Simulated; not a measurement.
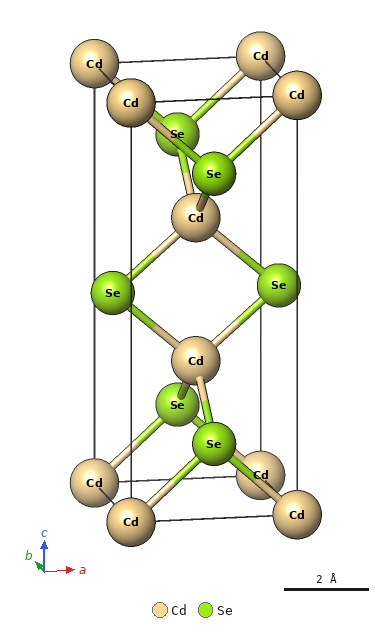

The image is a ball-and-stick drawing of a crystal, viewed slightly off an axis. The conventional unit cell is drawn as a box. Cell: a = 4.08 Å, b = 4.36 Å, c = 10.34 Å, α = 90.00°, β = 90.00°, γ = 90.00°.

It derives from a structure type filled with these elements by a generator (whether the compound takes this form wasn't checked). Earlier steps of the study may have refined or changed the cell and positions. A calculation with the program used it as input.

### Summary of the structure:

The compound is CdSe. The atoms follow space group Pmmm (No. 47); the Bravais lattice is primitive orthorhombic. In the cell are 3 Cd, 3 Se, which makes 3 formula units. The neighbours of Cd are four Se at about 2.7 Å. Around each Se lie four Cd at about 2.7 Å. The bonds build a three-dimensional framework.

Electronic-structure method: DFT PBE, scalar-relativistic, plane waves, PAW. Parameters: plane-wave cutoff 420 eV, a 10×10×4 grid in reciprocal space, Gaussian smearing of 0.1 eV, no spin polarisation.

### Metal or not?

No gap: in this calculation bands cross the Fermi level.

### What are the atomic charges by Bader's partition?

Cd +0.74 e; Se -0.80 to -0.71 e.

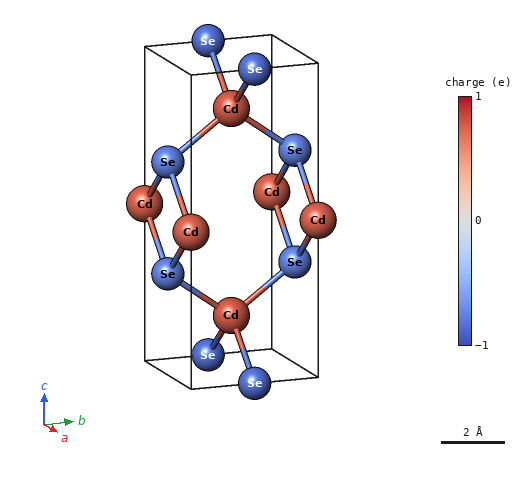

The atoms coloured by those charges. The run's cell of 6 atoms is drawn, so axes and origin can differ from the first picture.

### Is this an equilibrium geometry for the method given?

Yes. All forces vanish to within 0.01 eV/Å. The pressure is 0.0 GPa, close to zero.

Timing: the PBE single point behind this (6 atoms in its input) took 4.1 min (wall time) on one thread of Arm Neoverse V2, with a peak memory of 1.5 GiB. Command: `dft run input.yaml --threads 1 --pin off --max-ram 2560MiB --backend cpu --events-out ev --progress --plain --runs-dir out`. The host was shared, so the time is rough. The program was a development build.
